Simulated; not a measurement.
## Wannier-function calculation of LuP

- system: LuP (F-43m, 2 atoms in the cell)
- method: maximally localised Wannier functions of PBE bands, plane waves, PAW, no spin polarisation

The structure was built on a prototype by a generator. The geometry comes from this level: r2SCAN. It belongs to a series of runs on one base structure; here: metal d and anion p. Figures and captions count atoms from 1; the log counts them from 0 in places.

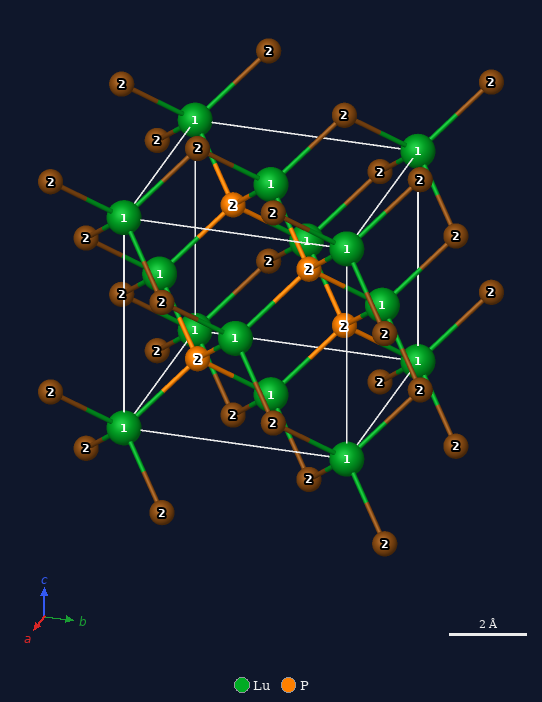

Figure 1. The structure (ball-and-stick view of the cell 4 times as large as that of the calculation, set on its symmetry axes, seen at an oblique angle; neighbours outside the cell are drawn fainter; atoms are numbered from 1 in the order of the input). An atom can appear more than once, as a periodic image. Near neighbours in the periodic cell (some may lie outside the picture): Lu has 4 P at 2.66 Å; P has 4 Lu at 2.66 Å.

**Input file**
```yaml
crystal:
  lattice:
    - [0.0, 3.0687482029, 3.0687482029]
    - [3.0687482029, 0.0, 3.0687482029]
    - [3.0687482029, 3.0687482029, 0.0]
  atoms:
    - { symbol: Lu, position: [0.0, 0.0, 0.0] }
    - { symbol: P, position: [0.25, 0.25, 0.25] }
kpoints:
  mp_grid: { grid: [6, 6, 6] }
  band_path:
    path:
      - [[0.0, 0.0, 0.0], [-0.5, -0.5, -1.290966704856e-33], [-0.375, -0.375, 0.25]]
      - [[-0.375, -4.518997870775e-17, 0.375], [0.0, 0.0, 0.0], [-1.205198309576e-17, -1.205198309576e-17, 0.5], [-0.5, -0.25, 0.25], [-0.5, -0.5, -1.290966704856e-33]]
    npoints: 10
hamiltonian:
  xc: pbe
scf:
  occupations: { method: fixed }
  n_extra_bands: 6
output:
  forces: false
  stress: false
  eigenvalues: true
  wannier:
    kmesh: [6, 6, 6]
    projections: [{ species: Lu, l: d, shell: 5 }, { species: P, l: p, shell: 3 }]
    minimise: true
    write_hr: true
    conv_tol: 1.0e-08
    max_iter: 3000
```

**File wannier.win**
```
! dft wannier90 interface
! projections by site (counted from 0) and shell: 0 5D, 1 3P
! states of the run's bands (counted from 1): 13-15, combinations of 16-22
! their least projectability: 0.3292
num_bands = 8
num_wann  = 8
num_iter  = 2000
conv_tol = 1e-8
conv_window = 5
guiding_centres = true
write_hr = true

begin unit_cell_cart
Ang
                      0.0             3.0687482029             3.0687482029
             3.0687482029                      0.0             3.0687482029
             3.0687482029             3.0687482029                      0.0
end unit_cell_cart

begin atoms_frac
Lu                       0.0                      0.0                      0.0
P                       0.25                     0.25                     0.25
end atoms_frac

mp_grid = 6 6 6
```

Launched with:
```bash
dft run input.yaml --threads 4 --pin off --max-ram 3686MiB --backend cpu --events-out ev --progress --plain --runs-dir out
```

**Output**
```
Lu: projections on atomic orbitals take those of the free atom [Kr 4d10] 4f14 5s2 5p6 5d1 6s2, of charge +0.00 (hamiltonian.pseudopotentials.projection_atoms); the dataset's partial waves leave at most 5.1e-5 of an orbital's norm unspanned inside its sphere
scf.n_extra_bands = 6 over 15 filled bands (N_el = 30.0): the run solves 21 bands
Engine: dft, aarch64-unknown-linux-gnu
Pseudopotentials: kind: paw
Pseudopotential: Lu, paw, valence charge 25, recommended cutoff 420 eV (normal), Lu.paw
Pseudopotential: P, paw, valence charge 5, recommended cutoff 420 eV (normal), P.paw
Functional definition: PBE
  parameter kappa = 0.804
  parameter beta = 0.06672455060314922
  exchange = pbe_x(kappa = kappa, mu = beta*pi^2/3)
  correlation = pbe_c(beta = beta)
Crystal: 2 atoms, lattice volume = 57.798 Å³
Basis set: ecut = 420 eV, 1139 PW (Γ)
Bands: 21, of which v1, the nominal top of the filled ones, is band 15 counted from 1 (14 counted from 0)
Symmetry: 24 space group operations
Space group: F-43m (ITA 216), of the structure as read, at distance tolerance 3.9e-5 Å
k-points: 16 of 216 (time reversal used)
Non-local potential: Lu, projectors of the file, l = 0: 3, l = 1: 2, l = 2: 2, l = 3: 3
Non-local potential: P, projectors of the file, l = 0: 2, l = 1: 2, l = 2: 2
PAW form: soft (Blöchl's): semilocal exchange-correlation on the pseudo side does not see the compensation charge
PAW one-centre angular grid: Lu, 590 points (default); XC on 64 Gauss nodes
PAW one-centre angular grid: P, 110 points (default); XC on 64 Gauss nodes
Initial density: superposition of atomic densities (neutral atoms: chi_scale 0, normalization atom), corrected by the library's trained network
Initial wavefunctions: pseudopotential atomic-orbital guess
Functional: x = pbe(κ = 0.804, μ = 0.2195149727645171), c = pbe(β = 0.06672455060314922)
SCF iter   1: F=—  HF=-15490.190688 eV  |F-HF|=—  |Δ(HF+E_count)|=         —  Δρ=1.69e-3  dr2=1.92e-3  ethr=1.77e-3  ⟨swp⟩=5.0  Hψ=1446  notcnv=0  defer=61
preconditioner: auto → none  [insulator: Δε(μ)=1.680 eV  Ē_g=13.340 eV  n_scr=14 (ndim 8)  ℏωp=25.8 eV  f_vac=0.065  ε∞_Penn≈4.8]
SCF iter   2: F=—  HF=-15490.190224 eV  |F-HF|=—  |Δ(HF+E_count)|=   4.64e-4  Δρ=6.73e-4  dr2=2.15e-4  ethr=6.39e-6  ⟨swp⟩=3.2  Hψ=810  notcnv=0  defer=62
SCF iter   3: F=—  HF=-15490.190365 eV  |F-HF|=—  |Δ(HF+E_count)|=   1.41e-4  Δρ=4.00e-4  dr2=5.56e-5  ethr=7.16e-7  ⟨swp⟩=2.4  Hψ=564  notcnv=0  defer=62
SCF iter   4: F=—  HF=-15490.190438 eV  |F-HF|=—  |Δ(HF+E_count)|=   7.27e-5  Δρ=1.86e-4  dr2=2.22e-5  ethr=1.85e-7  ⟨swp⟩=2.0  Hψ=556  notcnv=0  defer=61
SCF iter   5: F=—  HF=-15490.190445 eV  |F-HF|=—  |Δ(HF+E_count)|=   7.05e-6  Δρ=4.78e-5  dr2=9.48e-7  ethr=7.39e-8  ⟨swp⟩=2.0  Hψ=550  notcnv=0  defer=63
SCF iter   6: F=-15490.190448 eV  HF=-15490.190448 eV  |F-HF|=2.44e-7  |Δ(HF+E_count)|=   2.58e-6  Δρ=1.37e-5  dr2=9.88e-8  ethr=3.33e-10  ⟨swp⟩=9.1  Hψ=2123  notcnv=0
SCF 1 converged in 6 iterations: F = -15490.190448 eV  dr2 = 9.88e-8
  greatest PAW one-centre occupation: 0.998 electrons in one spin orbital (limit 2), on the Lu atom at site 0 (counted from 0), in its partial waves of l = 0
NSCF: frozen V_eff on 62 k-points
NSCF: frozen V_eff on 19 k-points
the Wannier pass solved 19 of the 216 points of its mesh, and has the states at the others by symmetry: states obtained by the crystal's operations at points that were solved too leave a residual of 1.89e-13 eV (read by the count's bands and the next), within 6.67e-6 eV
NSCF: frozen V_eff on 19 k-points
the Wannier pass solved 19 of the 216 points of its mesh, and has the states at the others by symmetry: states obtained by the crystal's operations at points that were solved too leave a residual of 2.14e-13 eV (read by the count's bands and the next), within 6.67e-6 eV
SCF converged after 6 iterations
Free energy (F): -15490.190448 eV
Harris-Foulkes:  -15490.190448 eV  (|F-HF|=2.44e-7)
Internal energy: -15490.190448 eV  (E = F + TS)
E sigma→0 (E₀):  -15490.190448 eV
Fermi energy:    7.174616 eV
--- Per-component energies (eV) ---
  E_band       = -123.716600
  E_kinetic    = 488.084485
  E_local      = -8020.321805  (includes V_loc(G=0)·N_el)
  E_nonlocal   = 610.836058
  E_hartree    = 3385.694948
  E_xc         = -279.821286
  E_vxc        = -319.098252  (∫ρ·V_xc dr)
  E_paw        = -7943.487512  (= ΣΔE_a)
  E_vpaw       = 345.396453  (= ΣTr[D̂ρ^β])
  E_aug_tail   = 0.000038  (compensation charges beyond the density's cutoff)
  E_ewald      = -3731.175374
  E_smearing   = -0.000000  (= −TS)
  E_closure    = 0.000000  (closes the sum)
  Σ components = -15490.190448   (vs F -15490.190448, Δ=0.00e0)
--- Band table (eV; the first three rows and the last of 16) ---
  k-point 0: bands = ["-47.8397", "-18.5204", "-18.5204", "-18.5204", "-1.7679", "3.3935", "3.3935", "3.3935", "3.4320", "3.4320", "3.4320", "3.4335", "6.4564", "6.4564", "6.4564", "10.2594", "11.0306", "11.0306", "14.7505", "14.7505", "14.7505"]
  k-point 1: bands = ["-47.8395", "-18.5352", "-18.5226", "-18.5226", "-1.5726", "3.3933", "3.3959", "3.3959", "3.4269", "3.4269", "3.4322", "3.4373", "5.9260", "6.5495", "6.5495", "10.8705", "10.8705", "11.2178", "13.9206", "14.9987", "14.9987"]
  k-point 2: bands = ["-47.8390", "-18.5647", "-18.5269", "-18.5269", "-1.1523", "3.3957", "3.3976", "3.3976", "3.4214", "3.4214", "3.4325", "3.4368", "5.2679", "6.6980", "6.6980", "10.9828", "10.9828", "11.5918", "12.8388", "13.9199", "13.9199"]
  k-point 15: bands = ["-47.8384", "-18.5719", "-18.5489", "-18.5416", "-0.6288", "3.3607", "3.4009", "3.4134", "3.4145", "3.4190", "3.4191", "3.4407", "5.2359", "6.3583", "7.1050", "8.9757", "10.7495", "11.9043", "12.5042", "13.5379", "16.5003"]
Wannier search: line search 1 of at most 3000: gauge-dependent spread (as the search counts it) 5.4662654 Å², largest recent change 1.1e0 Å² and fall left 6.3e-3 Å² against conv_tol 1.0e-8 Å², 0 stops escaped
```

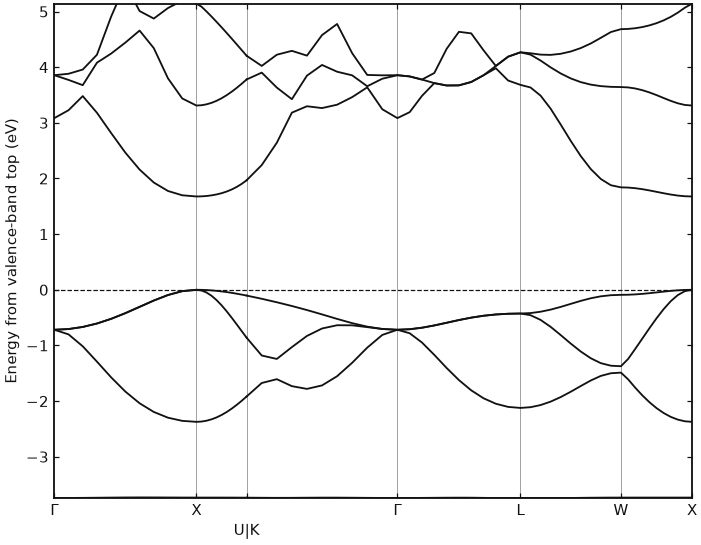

Figure 2. Band structure along Γ–X–U|K–Γ–L–W–X, with energies from the valence-band top. There is a gap of 1.68 eV on this path, direct, at X.

**Summary**

| quantity | value |
| --- | --- |
| outcome | converged |
| space group (tolerance 0.01 Å) | F-43m (216) |
| electrons treated | 30 |
| free energy | −15490.1904 eV |
| total spread of the Wannier functions | 27.850 Å² |
| Fermi energy | 7.175 eV |
| gap on the k-point mesh | 1.68 eV |
| hardware | 4 threads of Arm Neoverse V1, 24 GiB of memory available, shared host |
| wall time | 3.5 s (CPU time 12 s) |
| peak memory | 0.39 GiB |
